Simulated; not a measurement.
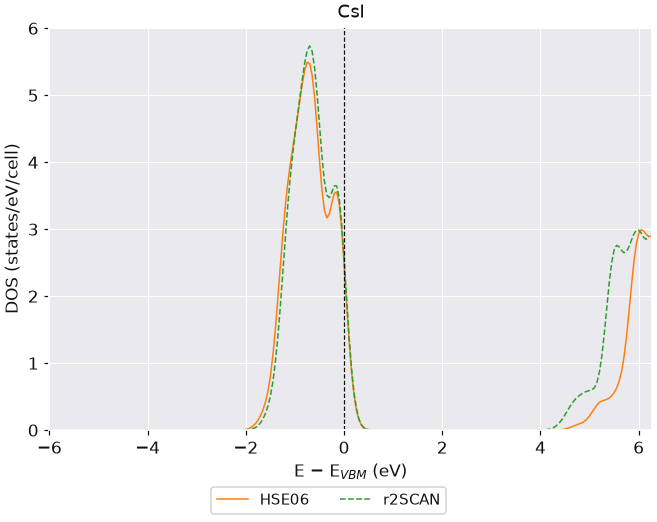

Total densities of states of CsI, space group Pm-3m, 2 atoms in the cell, CsCl type, by two methods on the same cell. The curves are built from the levels of the k mesh with Gaussians 0.4 eV wide, which also blur the band edges. Each is counted from its own valence-band top.

Question: What changes from one method to the other?

Answer: HSE06 gives a gap of 4.79 eV and r2SCAN gives a gap of 4.52 eV.

Settings. HSE06: DFT, HSE06, plane waves, PAW, no spin polarisation, 4×4×4 k mesh, 420 eV cutoff. r2SCAN: DFT, r2SCAN, plane waves, PAW, no spin polarisation, 4×4×4 k mesh, 500 eV cutoff.

Spin-orbit coupling is left out, which matters for I.

Timing: of two timed runs behind this (inputs of 2 atoms), the shorter needed 1.4 s of wall time and the longer 14 s, on 4 threads of Arm Neoverse V1. The hosts were shared, and the program was a development build.
